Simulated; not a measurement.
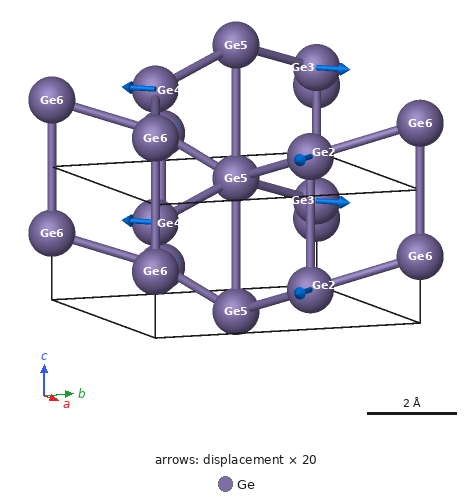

A relaxation of crystalline Ge (a generated structure, set up in P-4n2) (coarse preliminary run). The starting structure is drawn; blue arrows show the displacements (the part carried along by the change of the cell is left out), magnified 20 times.

Style: ball-and-stick. Shown: the cell of the calculation, repeated 1 × 1 × 2 with one cell outlined, slightly off an axis.

The calculation used DFT PBE, scalar-relativistic, plane waves, PAW. Settings: plane-wave cutoff 420 eV; k-point mesh 4 × 4 × 6; occupations gaussian; smearing width 0.1 eV; no spin polarisation; cell and atoms relaxed; force threshold 0.04 eV/Å; at most 70 steps.

**Describe the change and its energy.**

The largest moves relative to the cell, 0.042 Å, are those of Ge atoms. The volume changes by −1.2 %, with a = b 6.425 → 6.633 Å (+3.2 %), c 3.043 → 2.822 Å (−7.3 %). Among the contacts that change: Ge–Ge 3.043 → 2.822 Å, Ge–Ge 2.595 → 2.673 Å. Bond angles that change, for instance: Ge–Ge–Ge 145.9° → 149.4°, Ge–Ge–Ge 134.8° → 132.7°. The space group stays P-4n2 (No. 118). The energy falls by 51.3 meV per atom in 3 accepted moves (5 points after the start). The largest force component goes from 0.13 to 0.0048 eV/Å. The pressure goes from 0.17 to −0.15 GPa. The line search rejected the trial step at point 2 of the run, counted from 0. At 1 point the geometry stayed and the basis and grid were re-selected for the new cell (energy shift of less than 0.05 meV per atom at most each time).

Cost: the PBE cell relaxation behind this (6 atoms in its input) took 1.9 min on one thread of Arm Neoverse V1, with a peak memory of 0.4 GiB. Launch command: `dft run input.yaml --threads 1 --pin off --max-ram 2560MiB --backend cpu --events-out ev --progress --plain --runs-dir out`. The host was shared with other jobs. The program was a development build.
